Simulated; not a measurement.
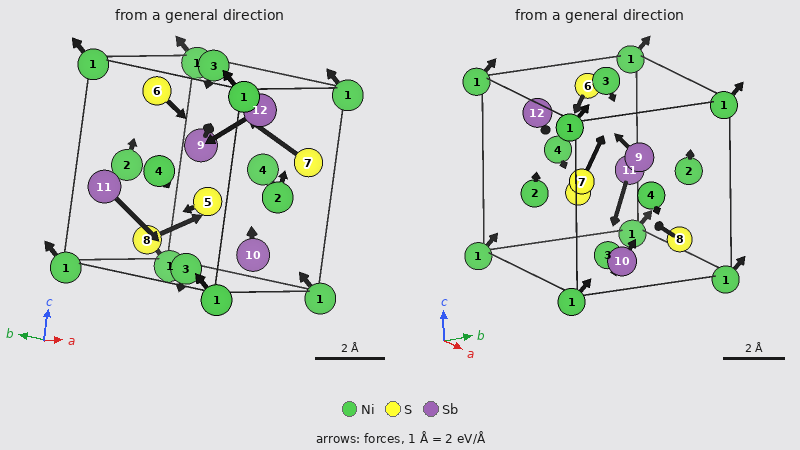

The crystal in a spheres-only representation, seen from two general directions. The parallelepiped is the simulation cell. The arrows are the computed forces on the atoms.

System: NiSbS. Run with an electronic-structure code, DFT, PAW plane waves, r2SCAN and these settings: a kinetic-energy cutoff of 500 eV, k-point mesh 3×3×3, Gaussian smearing of 0.024 eV, no spin polarisation (a spin-restricted run, not always the ground state).

Q: Has this structure been optimised to equilibrium?

A: No. The atoms still feel forces of up to about 3.7 eV/Å, far above a usual threshold of 0.01 to 0.03 eV/Å.

About the cell: it is a known structure type with the cell strained and the atoms shaken on purpose, and it is unrelaxed. It was run through an electronic-structure code as a DFT input.

The run behind this (12 atoms in its input) took 3.7 min on 2 threads (processor not recorded). The program was a development build.
